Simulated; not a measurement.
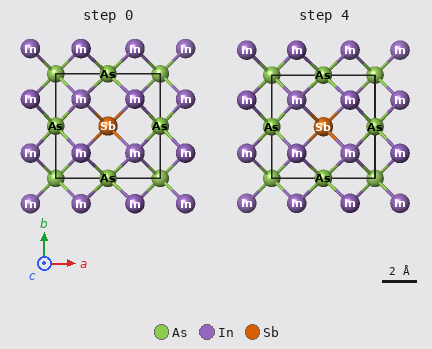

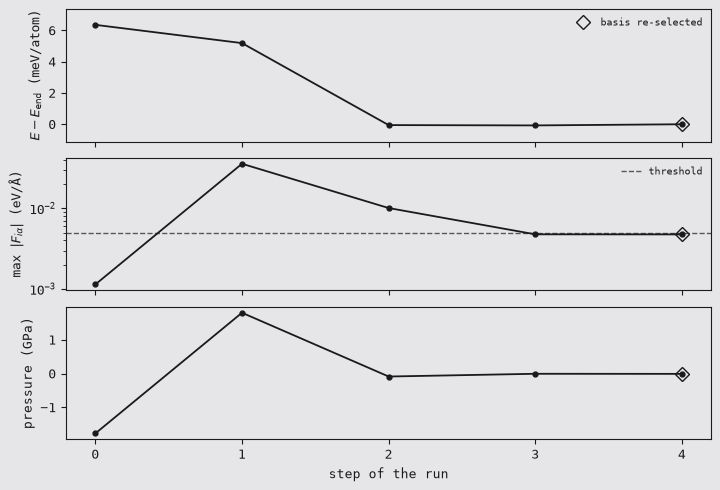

First and last geometry of a relaxation of a crystal of In₄SbAs₃ (a generated structure, set up in P-43m), with the history of the run. The picture is a ball-and-stick view of the cell of the calculation, seen along the c axis.

All numbers below come from DFT, r2SCAN, plane waves, PAW.

Input file:
```yaml
crystal:
  lattice:
    - [6.3006504318, 0.0, 0.0]
    - [0.0, 6.3006504318, 0.0]
    - [0.0, 0.0, 6.3006504318]
  atoms:
    - { symbol: As, position: [0.5, 0.0, 0.0] }
    - { symbol: In, position: [0.2419632779, 0.7580367221, 0.7580367221] }
    - { symbol: As, position: [0.0, 0.5, 0.0] }
    - { symbol: In, position: [0.7580367221, 0.2419632779, 0.7580367221] }
    - { symbol: As, position: [0.0, 0.0, 0.5] }
    - { symbol: In, position: [0.7580367221, 0.7580367221, 0.2419632779] }
    - { symbol: Sb, position: [0.5, 0.5, 0.5] }
    - { symbol: In, position: [0.2419632779, 0.2419632779, 0.2419632779] }
kpoints:
  mp_grid: { grid: [4, 4, 4] }
hamiltonian:
  xc: r2scan
scf:
  occupations: { method: fermi_dirac, width: 0.02 }
relax:
  f_tol: 0.005
  cell: {}
```

Command:
```bash
dft run input.yaml --threads 4 --pin off --max-ram 6451MiB --backend cpu --events-out ev --progress --plain --runs-dir out
```

Q: Read the history and describe the run.

A: It converged. Over 3 accepted moves (4 points after the start) the energy falls by 6.4 meV per atom. Largest force component: 0.0011 eV/Å at the start, 0.0048 eV/Å at the end. The pressure goes from −1.77 to −0.01 GPa. At 1 point the geometry stayed and the basis and grid were re-selected for the new cell (energy shift of 0.1 meV per atom at most each time). The atoms keep their places relative to the cell (all moves are under 0.005 Å). The drawn cell changes as follows: a = b = c 6.301 → 6.225 Å (−1.2 %); the volume changes by −3.5 %. Among the contacts that change: As1–In2 2.700 → 2.668 Å, In2–Sb7 2.816 → 2.783 Å. The space group stays P-43m (No. 215).

Cost: the r2SCAN relaxation behind this (8 atoms in its input) took 37 s (wall time) on 4 threads of Arm Neoverse V1, with a peak memory of 1.1 GiB. The host was shared, so the time is rough. The program was a development build.
